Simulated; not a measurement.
System: BaZrO3, space group Pm-3m (No. 221), 5 atoms in the cell.

```cif
data_structure
_symmetry_space_group_name_H-M 'Pm-3m'
_symmetry_Int_Tables_number 221
_cell_length_a 4.2054
_cell_length_b 4.2054
_cell_length_c 4.2054
_cell_angle_alpha 90.000
_cell_angle_beta 90.000
_cell_angle_gamma 90.000
_cell_volume 74.37
loop_
_atom_site_label
_atom_site_type_symbol
_atom_site_symmetry_multiplicity
_atom_site_Wyckoff_symbol
_atom_site_fract_x
_atom_site_fract_y
_atom_site_fract_z
_atom_site_occupancy
Ba1 Ba 1 b 0.50000 0.50000 0.50000 1
Zr1 Zr 1 a 0.00000 0.00000 0.00000 1
O1 O 3 d 0.00000 0.50000 0.00000 1
```

Level of theory: DFT, r2SCAN, plane waves, PAW, no spin polarisation, 6×6×6 k mesh, 500 eV cutoff.

What will the density of states look like?

There is a gap; over the k points computed it is 3.73 eV (indirect; the smallest direct gap is 3.96 eV). The upper group of valence states starts about 3.8 eV under the valence-band top, with a gap beneath it; it holds about 18 electrons a cell. Within the window shown, the tallest peak of the filled states lies 0.7 eV under the valence-band top, at about 8.8 states per eV and cell.

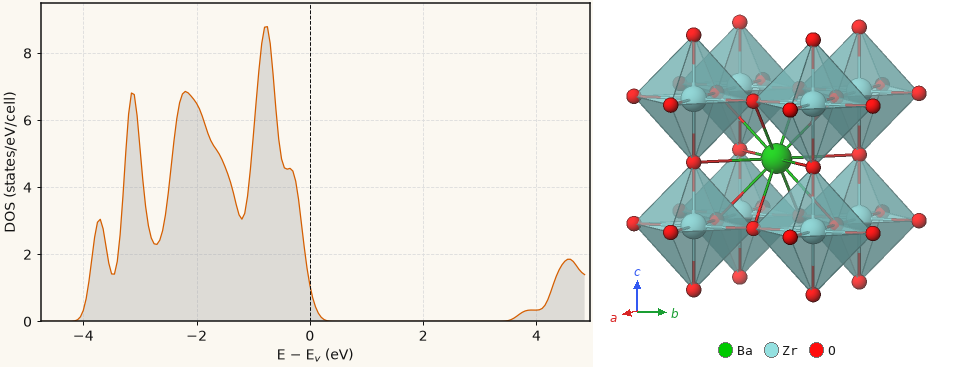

Density of states, beside the structure. Energies are counted from the top of the valence band. The curve is built from the levels of the k mesh with Gaussians 0.3 eV wide, which also blur the band edges.

Cost: the r2SCAN single point behind this (5 atoms in its input) took 8.3 s on 2 threads of AMD EPYC 7R13 (Zen 3). Launch command: `dft run input.yaml --threads 2 --pin off --max-ram 29491MiB --backend cpu --events-out ev --progress --plain --runs-dir out`. The host was shared with other jobs. The program was a development build.
